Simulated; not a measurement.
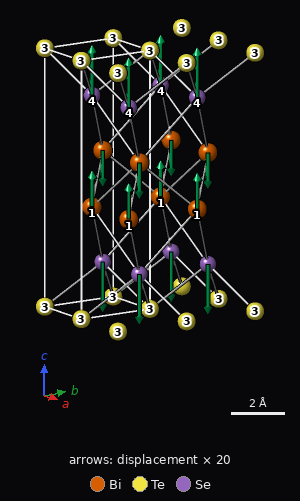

This is a relaxation of solid Bi2TeSe2 (built on the Li2ZrN2-164 type type). The starting structure is drawn; green arrows show the displacements (the part carried along by the change of the cell is left out), magnified 20 times.

Style: ball-and-stick. Shown: the cell of the calculation, repeated 2 × 2 × 1 with one cell outlined, slightly off an axis.

Method: DFT, r2SCAN+rVV10, plane waves, PAW.

Input file:
```yaml
crystal:
  lattice:
    - [4.1027928886, 0.0, 0.0]
    - [-2.0513964443, 3.553122868, 0.0]
    - [0.0, 0.0, 10.0072739349]
  atoms:
    - { symbol: Bi, position: [0.6666666667, 0.3333333333, 0.4049576645] }
    - { symbol: Bi, position: [0.3333333333, 0.6666666667, 0.5950423355] }
    - { symbol: Te, position: [0.0, 0.0, 0.0] }
    - { symbol: Se, position: [0.6666666667, 0.3333333333, 0.8370274588] }
    - { symbol: Se, position: [0.3333333333, 0.6666666667, 0.1629725412] }
kpoints:
  mp_grid: { grid: [6, 6, 2] }
hamiltonian:
  xc: r2scan
  dispersion: rvv10
scf:
  occupations: { method: fermi_dirac, width: 0.03 }
relax:
  f_tol: 0.01
  cell: {}
  max_steps: 120
output:
  write_density: true
  write_potential: true
  elf: true
  volumetric_format: npy
```

Command:
```bash
dft run input.yaml --threads 2 --pin off --max-ram 2211MiB --backend cpu --events-out ev --progress --plain --runs-dir out
```

Q: Which element moves most?

A: Selenium: up to 0.10 Å, against 0.07 Å for bismuth.

Q: What did the optimiser do to the structure, and how much energy did it gain?

A: The largest moves relative to the cell, 0.10 Å, are those of Se4 and Se5. Se4 goes along +c. Largest moves by element: Se 0.10 Å, Bi 0.07 Å. Te stays in place. Cell: a = b 4.103 → 4.135 Å (+0.8 %), c 10.007 → 10.388 Å (+3.8 %). Volume +5.5 %. Among the contacts that change: Bi1–Se5 3.388 → 3.595 Å, Bi1–Bi2 3.038 → 3.006 Å, Te3–Se4 2.876 → 2.870 Å. The space group stays P-3m1 (No. 164). After 4 accepted moves (5 points after the start) the energy has fallen by 59.1 meV per cell of the calculation. Largest force component: 0.29 eV/Å at the start, 0.0025 eV/Å at the end. Pressure: 1.08 GPa at the start and −0.01 GPa at the end. At 1 point the geometry stayed and the basis and grid were re-selected for the new cell (energy shift of 1.1 meV per cell of the calculation at most each time). Cost: 44 s on 2 threads of Intel(R) Xeon(R) 6975P-C (Granite Rapids), on a shared host, peak memory 1.1 GiB.
